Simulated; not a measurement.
System: zincblende GeSi, space group F-43m, 2 atoms in the primitive cell, relaxed with r2SCAN; unstrained, cubic a = 5.545 Å. The cell is strained along x with the other two lengths held; symmetry fixes the atoms. Points keep the names of the unstrained cell; those that the strain makes unlike carry their directions on the cubic axes x, y, z. Level of theory: r2SCAN, built-in PAW set, no spin polarisation, no spin-orbit coupling, 8×8×8 k mesh, 500 eV cutoff, fixed occupations.

At 0 % the lowest conduction levels at the points plotted lie 0.83 eV (X [010]/[001]), 1.20 eV (L), 0.83 eV (X [100]) and 2.15 eV (Γ) above the valence top at Γ.

Question: How does each level move from 0 % to +5.97 %?

Answer: X [010]/[001] falls by 0.21 eV, L falls by 0.47 eV, X [100] rises by 0.24 eV and Γ falls by 0.82 eV. Unstrained, the X points are equivalent. At +5.97 % the lowest conduction level is 0.62 eV at X [010]/[001] and 1.07 eV at X [100] above the valence top, a splitting of 0.45 eV, or 76 meV for each 1 % of strain on average.

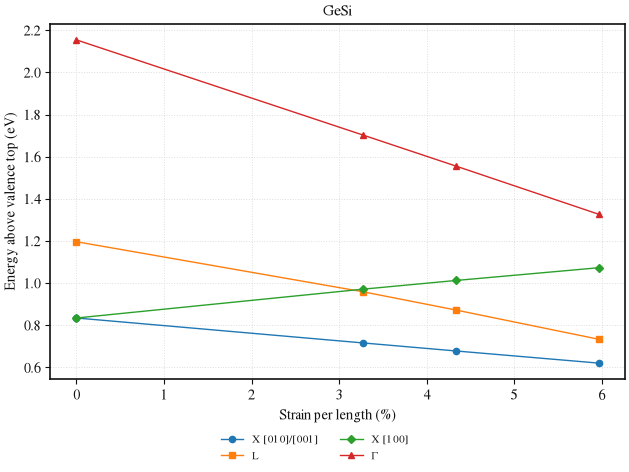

Lowest conduction level at each named k point, counted from the valence-band top at Γ.

| strain | X [010]/[001] (eV) | L (eV) | X [100] (eV) | Γ (eV) |
| --- | --- | --- | --- | --- |
| 0 % | 0.83 | 1.20 | 0.83 | 2.15 |
| +3.27 % | 0.72 | 0.96 | 0.97 | 1.70 |
| +4.34 % | 0.68 | 0.87 | 1.01 | 1.55 |
| +5.97 % | 0.62 | 0.73 | 1.07 | 1.33 |

The smallest gap over all k points computed is 0.77, 0.64, 0.59 and 0.53 eV in turn; it lies up to 0.09 eV under the lowest value plotted. The strain splits the threefold valence top at Γ, and levels count from its highest part. Spin-orbit coupling is left out, which matters for Ge. The PAW data sets were made with another functional. LDA, GGA and most meta-GGA functionals understate gaps. The cell was built by a generator and needn't be a form met in nature.

Timing: 4 timed runs behind this (r2SCAN single point; inputs of 2 atoms) took 1.4 to 13 s of wall time each, on 2 to 4 threads (processor not recorded). Launch command of the longest: `dft run input.yaml --threads 2 --pin off --max-ram 2211MiB --backend cpu --events-out ev --progress --plain --runs-dir out`. The program was a development build.
